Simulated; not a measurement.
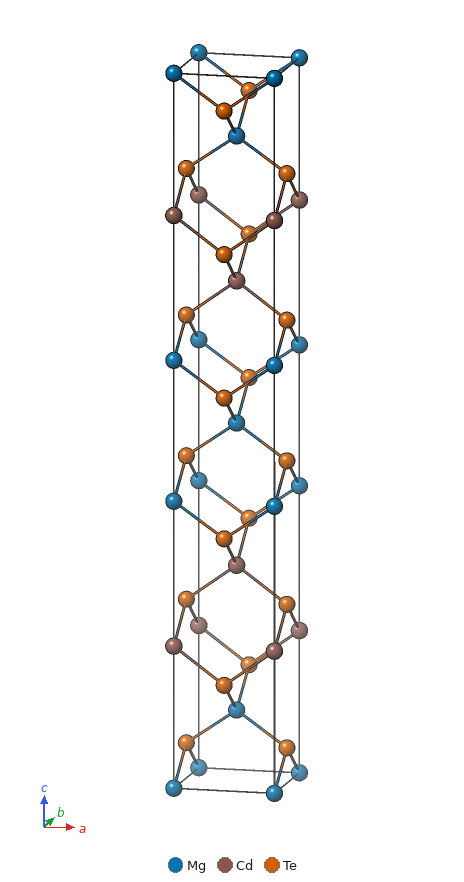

Shown here is a ball-and-stick view of the crystal, taken slightly off an axis. The outline marks the conventional unit cell. Cell: a = 4.64 Å, b = 4.64 Å, c = 32.69 Å, α = 90.00°, β = 90.00°, γ = 90.00°.

It goes back to a structure type filled with these elements by a generator (whether the compound takes this form wasn't checked). Earlier steps of the study, as a rule a relaxation of our own, may have changed the cell and positions, so they can lie some per cent off the listed ones. A calculation with the program used it as input.

Q: What can be read from this drawing?

A: The formula is Mg$_{3}$Cd$_{2}$Te$_{5}$. Space group I-4m2 (No. 119), lattice body-centred tetragonal. Cell content 6 Mg, 4 Cd, 10 Te; Z = 2. Each Mg has four Te in a tetrahedral arrangement at about 2.8 Å. Cd is coordinated by four Te in a tetrahedral arrangement at about 2.9 Å. Te takes three kinds of site: 4f with four Mg in a tetrahedral arrangement at about 2.8 Å; 4f with two Mg and two Cd in a tetrahedral arrangement (about 2.8 Å to Mg, 2.9 Å to Cd); 2c with four Cd in a tetrahedral arrangement at about 2.9 Å. The bonds build a three-dimensional framework.

Theory: DFT r2SCAN, scalar-relativistic, plane waves, PAW. Numerical settings: a basis cut at 500 eV, k-points about 0.24 Å⁻¹ apart, Gaussian smearing of 0.02 eV, no spin polarisation.

Q: What is the electronic character?

A: A semiconductor at this level, with a gap of 1.99 eV, direct.

Q: What does a Bader analysis give?

A: Mg +1.60 e; Cd +0.63 e; Te -1.60 to -0.63 e.

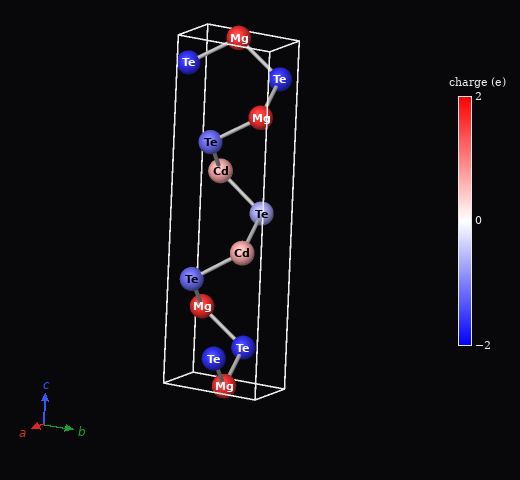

The atoms coloured by those charges. The run's cell of 10 atoms is drawn in a reduced setting, so axes and origin can differ from the first picture.

Q: Is the structure relaxed at this level of theory?

A: No. The largest force is 0.03 eV/Å, on Te. The pressure is -0.9 GPa, so the cell would contract.

Timing: the r2SCAN single point behind this (10 atoms in its input) took 7.1 min of wall time on 4 threads of Intel Xeon at 2.7 GHz, with a peak memory of 5.1 GiB. Launch command: `dft run input.yaml --threads 4 --pin off --max-ram 8192MiB --backend cpu --events-out ev --progress --plain --runs-dir out`. The host was shared, so the time is rough. The program was a development build.
